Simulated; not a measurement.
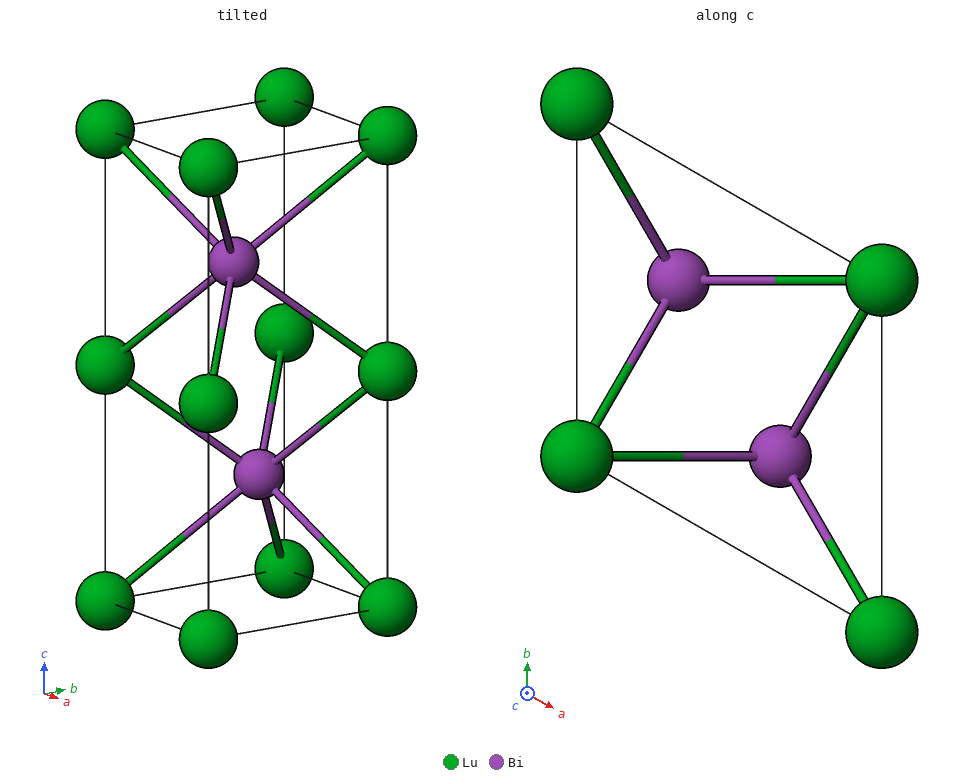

View slightly off an axis and along the c axis, drawn as a ball-and-stick model. The parallelepiped is the conventional unit cell. Cell: a = 4.41 Å, b = 4.41 Å, c = 7.36 Å, α = 90.00°, β = 90.00°, γ = 120.00°.

The model was built from a structure type filled with these elements by a generator (whether the compound takes this form wasn't checked). Earlier steps of the study, as a rule a relaxation of our own, may have changed the cell and positions, so they can lie some per cent off the listed ones. It was run through an electronic-structure code as a DFT input.

**Characterise what is shown.**

The formula is LuBi. Its lattice is primitive hexagonal, its space group P6_3/mmc (No. 194). The structure is of the kind named nickel arsenide (NiAs) type. There are 4 atoms in the cell: 2 Lu, 2 Bi. Each Lu has six Bi in an octahedral arrangement at about 3.1 Å. The coordination shell of Bi holds six Lu in a distorted trigonal prismatic arrangement at about 3.1 Å. The bonds build a three-dimensional framework.

Level of theory and settings: unnamed code, DFT PBE, scalar-relativistic, plane waves, PAW, a 420 eV plane-wave basis, the zone sampled with 8×8×6 points, Gaussian smearing of 0.05 eV, no spin polarisation.

**What is the band gap, if any?**

No gap: in this calculation bands cross the Fermi level.

**What charge does Bader's analysis assign to each element?**

Lu +1.50 e; Bi -1.50 e.

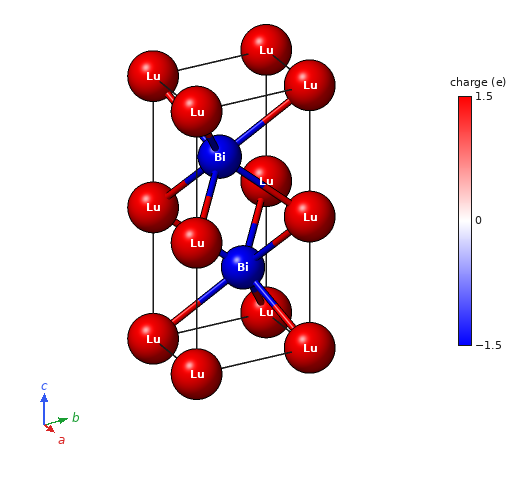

The atoms coloured by those charges. The run's cell of 4 atoms is drawn.

**Is the structure in equilibrium?**

Yes. All forces vanish to within 0.01 eV/Å. The pressure is 0.0 GPa, close to zero.

Time and hardware: the PBE single point behind this (4 atoms in its input) needed 56 s of wall time on 2 threads of Arm Neoverse V2, with a peak memory of 0.81 GiB. Command: `dft run input.yaml --threads 2 --pin off --max-ram 2662MiB --backend cpu --events-out ev --progress --plain --runs-dir out`. The host was shared with other jobs. The program was a development build.
